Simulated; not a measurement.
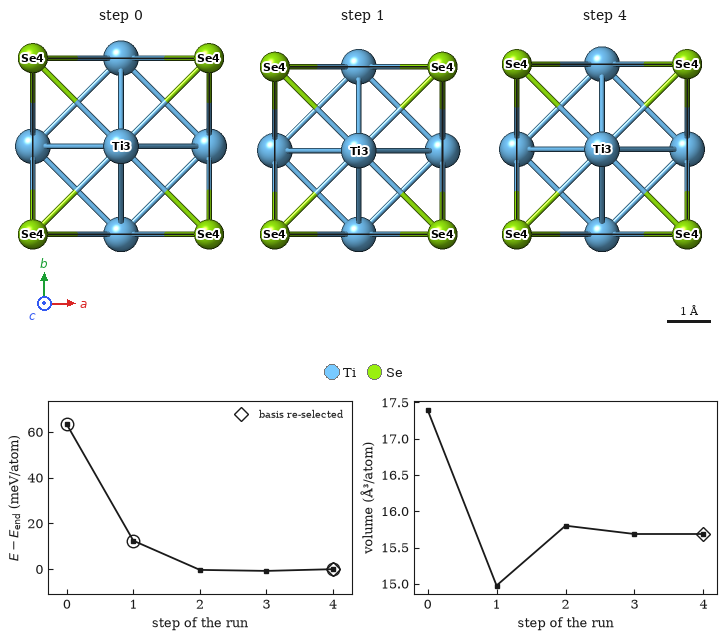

Frames of a relaxation of a crystal of Ti$_{3}$Se (built on the Cu3Au (L1_2)_221 type) (coarse preliminary run), marked on the history of the run. The picture is a ball-and-stick view of the cell of the calculation, seen along the c axis.

Case: Cu3Au (L1_2) type (Pm-3m, No. 221).

Computed with an electronic-structure code, DFT r2SCAN, scalar-relativistic, plane waves, PAW.

The input:
```yaml
crystal:
  lattice:
    - [4.1132981672, 0.0, 0.0]
    - [0.0, 4.1132981672, 0.0]
    - [0.0, 0.0, 4.1132981672]
  atoms:
    - { symbol: Ti, position: [0.0, 0.5, 0.5] }
    - { symbol: Ti, position: [0.5, 0.0, 0.5] }
    - { symbol: Ti, position: [0.5, 0.5, 0.0] }
    - { symbol: Se, position: [0.0, 0.0, 0.0] }
basis:
  ecutwfc: 500
kpoints:
  mp_grid: { grid: [4, 4, 4] }
hamiltonian:
  xc: r2scan
scf:
  occupations: { method: gaussian, width: 0.1 }
  lower_state_search: "off"
output:
  forces: true
  stress: true
  eigenvalues: true
relax:
  adjacent_minimum: "off"
  f_tol: 0.04
  max_steps: 70
  cell: { stress_tol: 0.4 }
```

Run as
```bash
dft run input.yaml --threads 1 --pin off --max-ram 2560MiB --backend cpu --events-out ev --progress --plain --runs-dir out
```

### What happens along the run?

The atoms keep their places relative to the cell (all moves are under 0.005 Å). The drawn cell changes as follows: a = b = c 4.113 → 3.974 Å (−3.4 %); the volume changes by −9.8 %. Near-neighbour distances that change, for instance: Ti1–Ti2 2.909 → 2.810 Å, Ti1–Se4 2.909 → 2.810 Å. The space group stays Pm-3m (No. 221). The energy falls by 63.3 meV per atom in 3 accepted moves (4 points after the start). All forces vanish by symmetry, so only the cell relaxes. Pressure: −10.72 GPa at the start and −0.10 GPa at the end. The SCF was repeated once at an unchanged geometry on a basis and grid sized afresh for the cell, which shifted the energy by 0.8 meV per atom at most. Energy changes below include the shifts from bases selected anew. From step 0 to 1: volume −13.9 %, energy −50.8 meV per atom. From step 1 to 4: volume +4.7 %, energy −12.5 meV per atom.

```json
{"step": "0", "E − E(0), meV/atom": "0.00", "pressure, GPa": "-10.72", "volume, Å³/atom": "17.398", "note": ""}
{"step": "1", "E − E(0), meV/atom": "-50.84", "pressure, GPa": "6.44", "volume, Å³/atom": "14.976", "note": ""}
{"step": "2", "E − E(0), meV/atom": "-63.62", "pressure, GPa": "-0.98", "volume, Å³/atom": "15.801", "note": ""}
{"step": "3", "E − E(0), meV/atom": "-64.06", "pressure, GPa": "-0.06", "volume, Å³/atom": "15.687", "note": ""}
{"step": "4", "E − E(0), meV/atom": "-63.30", "pressure, GPa": "-0.10", "volume, Å³/atom": "15.687", "note": "same geometry, new basis"}
```

Limits of the set-up: the k-point mesh may be coarse for a cell with partly filled bands.

Cost: the r2SCAN cell relaxation behind this (4 atoms in its input) needed 20 s (wall time) on one thread of Arm Neoverse V2, with a peak memory of 0.45 GiB. The host was shared with other jobs. The program was a development build.
